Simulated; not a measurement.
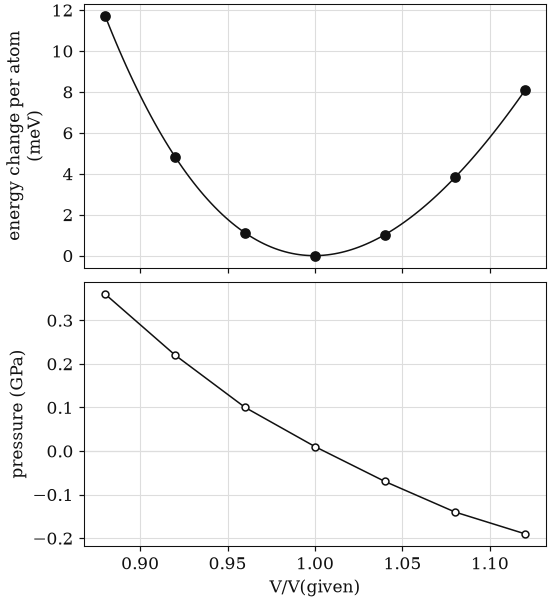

The plot gives the computed energy change per atom and pressure against V/V(given) for Rb, space group Pm-3m (No. 221).

Structure:
```yaml
crystal:
  lattice:
    - [4.62509, 0.00000, 0.00000]
    - [0.00000, 4.62509, 0.00000]
    - [0.00000, 0.00000, 4.62509]
  atoms:
    - { symbol: Rb, position: [0.00000, 0.00000, 0.00000] }
```

Calculation: plane-wave DFT, scalar-relativistic PAW made under PBE with cores redone for the functional, no dispersion; the given relaxed cell is scaled uniformly, energy at zero smearing counts from the unscaled cell, pressure at the given Fermi-Dirac smearing is positive in compression. Level: PBE, no spin polarisation.

wave cutoff 420 eV; smearing width 0.1 eV; k mesh 11×11×11.

V(given) is 98.94 Å³/atom; the printed pressures vanish at a volume slightly off the minimum of the energy fit, as a finite basis (Pulay stress) and smearing make them.

Question: Give the fitted equation-of-state parameters.

Answer: A third-order Birch–Murnaghan fit gives V0 = 98.89 Å³/atom, B0 = 2.16 GPa and B′ = 3.8.

Question: What does the pressure do across the range?

Answer: It falls from 0.36 GPa at V/V(given) 0.88 to −0.19 GPa at 1.12, and changes sign near 1.00.

The computed values:

```json
{"V/V(given)": "0.88", "energy change per atom (meV)": "11.71", "pressure (GPa)": "0.36"}
{"V/V(given)": "0.92", "energy change per atom (meV)": "4.83", "pressure (GPa)": "0.22"}
{"V/V(given)": "0.96", "energy change per atom (meV)": "1.11", "pressure (GPa)": "0.10"}
{"V/V(given)": "1.00", "energy change per atom (meV)": "0.00", "pressure (GPa)": "0.01"}
{"V/V(given)": "1.04", "energy change per atom (meV)": "1.03", "pressure (GPa)": "-0.07"}
{"V/V(given)": "1.08", "energy change per atom (meV)": "3.82", "pressure (GPa)": "-0.14"}
{"V/V(given)": "1.12", "energy change per atom (meV)": "8.07", "pressure (GPa)": "-0.19"}
```

Run times: 7 timed runs behind this (PBE equation of state) needed 3.2 to 5 s of wall time each (median 3.4 s), on one thread (processor not recorded). The program was a development build.
